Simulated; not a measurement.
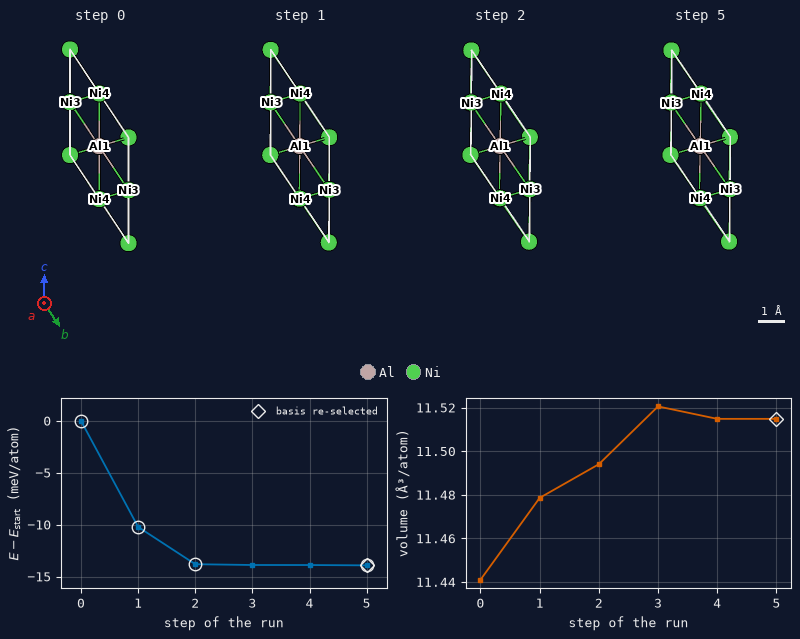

Frames of a relaxation of a crystal of AlNi₃ (a generated structure, set up in R-3m), marked on the history of the run. The picture is a ball-and-stick view of the cell of the calculation, seen along the a axis.

Computed with DFT PBE, scalar-relativistic, plane waves, PAW. (plane-wave cutoff 420 eV; k-point mesh 18 × 18 × 18; occupations gaussian; smearing width 0.1 eV; no spin polarisation; cell and atoms relaxed; force threshold 0.01 eV/Å; at most 80 steps)

Question: What happens along the run?

Answer: No atom moves by more than 0.005 Å relative to the cell. The volume changes by +0.6 %, with a = b = c 4.708 → 4.654 Å (−1.1 %), α 117.0° → 116.8°, β 117.0° → 116.8°, γ 117.0° → 116.8°. Near-neighbour distances that change, for instance: Al–Al 2.459 → 2.539 Å, Ni–Ni 2.459 → 2.539 Å, Ni–Ni 2.459 → 2.440 Å, Al–Ni 2.459 → 2.440 Å. The space group stays R-3m (No. 166). After 4 accepted moves (5 points after the start) the energy has fallen by 13.9 meV per atom. All forces vanish by symmetry, so only the cell relaxes. Pressure: 1.10 GPa at the start and 0.01 GPa at the end. The SCF was repeated once at an unchanged geometry on a basis and grid sized afresh for the cell, which shifted the energy by less than 0.05 meV per atom at most. Energy changes below include the shifts from bases selected anew. From step 0 to 1: volume +0.3 %, energy −10.2 meV per atom. From step 1 to 2: volume +0.1 %, energy −3.6 meV per atom. From step 2 to 5: volume +0.2 %, energy −0.1 meV per atom.

```tsv
step	E − E(0), meV/atom	pressure, GPa	volume, Å³/atom	note
0	0.00	1.10	11.441	
1	-10.22	0.43	11.479	
2	-13.80	0.29	11.494	
3	-13.88	-0.08	11.521	
4	-13.88	0.00	11.515	
5	-13.91	0.01	11.515	same geometry, new basis
```

Limits of the set-up: an element that often carries a moment was run without spin polarisation.

The PBE cell relaxation behind this (4 atoms in its input) took 3.1 min of wall time on 4 threads of Intel Xeon at 2.5 GHz (Skylake/Cascade Lake), with a peak memory of 1 GiB. The command was `dft run input.yaml --threads 4 --pin off --max-ram 8192MiB --backend cpu --events-out ev --progress --plain --runs-dir out`. The host was shared, so the time is rough. The program was a development build.
